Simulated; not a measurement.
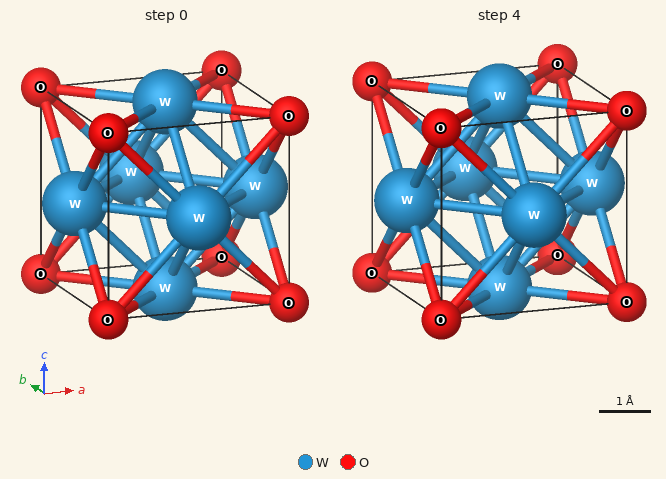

The structure of crystalline W$_{3}$O (built on the Cu3Au (L1_2)_221 type) (coarse preliminary run) before (left) and after (right) a relaxation, at one scale.

A ball-and-stick model of the cell of the calculation, seen slightly off an axis.

Case: Cu3Au (L1_2) type (Pm-3m, No. 221).

Computed with DFT PBE, scalar-relativistic, plane waves, PAW. Set-up: plane-wave cutoff 420 eV; k-point mesh 4 × 4 × 4; occupations gaussian; smearing width 0.1 eV; no spin polarisation; cell and atoms relaxed; force threshold 0.04 eV/Å; at most 70 steps.

What changed between the two?

Answer. After 3 accepted moves (4 points after the start) the energy has fallen by 0.287 eV per cell of the calculation. All forces vanish by symmetry, so only the cell relaxes. The pressure goes from 22.21 to 0.19 GPa. At 1 point the geometry stayed and the basis and grid were re-selected for the new cell (energy shift of 10.8 meV per cell of the calculation at most each time). No atom moves by more than 0.005 Å relative to the cell. Cell: a = b = c 3.787 → 3.886 Å (+2.6 %). Volume +8.0 %. Some distances before and after: O–W 2.678 → 2.748 Å, W–W 2.678 → 2.748 Å. The space group stays Pm-3m (No. 221).

Limits of the set-up: the k-point mesh is coarse for a cell with partly filled bands.

The PBE cell relaxation behind this (4 atoms in its input) took 6.6 s of wall time on one thread of Arm Neoverse V1, with a peak memory of 0.3 GiB. The command was `dft run input.yaml --threads 1 --pin off --max-ram 2560MiB --backend cpu --events-out ev --progress --plain --runs-dir out`. The host was shared, and the program was a development build.
